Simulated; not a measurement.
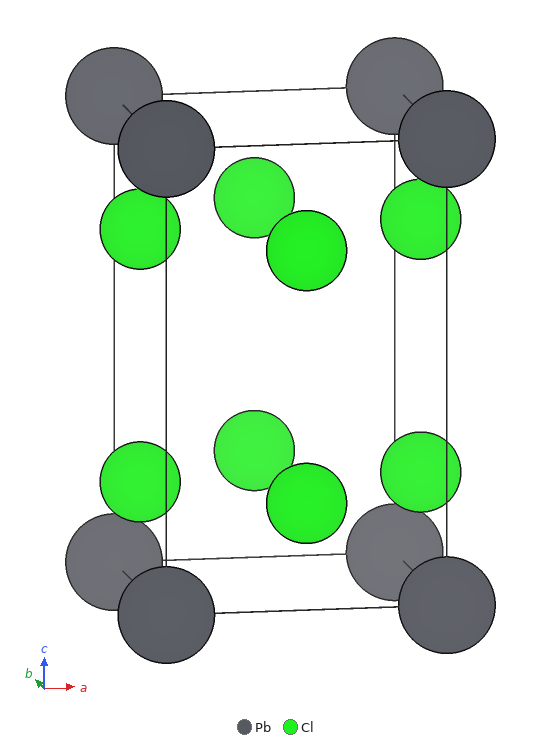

Crystal structure, spheres-only style, seen slightly off an axis. The outline marks the conventional unit cell. Cell: a = 4.59 Å, b = 4.59 Å, c = 7.63 Å, α = 90.00°, β = 90.00°, γ = 90.00°.

The initial geometry was a structure type filled with these elements by a generator (whether the compound takes this form wasn't checked). Earlier steps of the study may have refined or changed the cell and positions. It went into a calculation with the program.

Describe the crystal.

The solid is PbCl₄. Its lattice is primitive tetragonal, its space group P4/mmm (No. 123). With Z = 1, the cell contains 1 Pb, 4 Cl. The coordination shell of Pb holds eight Cl in a cubic arrangement at about 2.9 Å. Around each Cl lie two Pb in a bent arrangement at about 2.9 Å.

The calculation used DFT PBE, scalar-relativistic, plane waves, PAW, with plane waves up to 420 eV, an 8×8×6 mesh of k-points, Gaussian smearing of 0.1 eV, no spin polarisation.

Is the electronic structure metallic or gapped?

No gap: in this calculation bands cross the Fermi level.

How are the electrons shared out in a Bader analysis?

Pb +1.41 e; Cl -0.35 e.

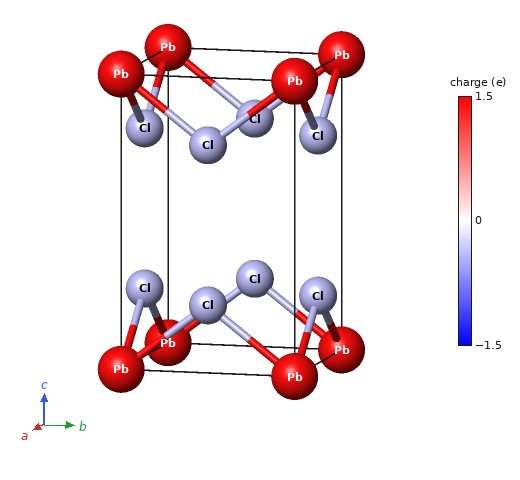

The atoms coloured by those charges. The run's cell of 5 atoms is drawn.

Is this an equilibrium geometry for the method given?

Yes. All forces vanish to within 0.01 eV/Å. The pressure is 0.0 GPa, close to zero.

The PBE single point behind this (5 atoms in its input) took 68 s on one thread of Arm Neoverse V1, with a peak memory of 0.65 GiB. The command was `dft run input.yaml --threads 1 --pin off --max-ram 2048MiB --backend cpu --events-out ev --progress --plain --runs-dir out`. The host was shared with other jobs. The program was a development build.
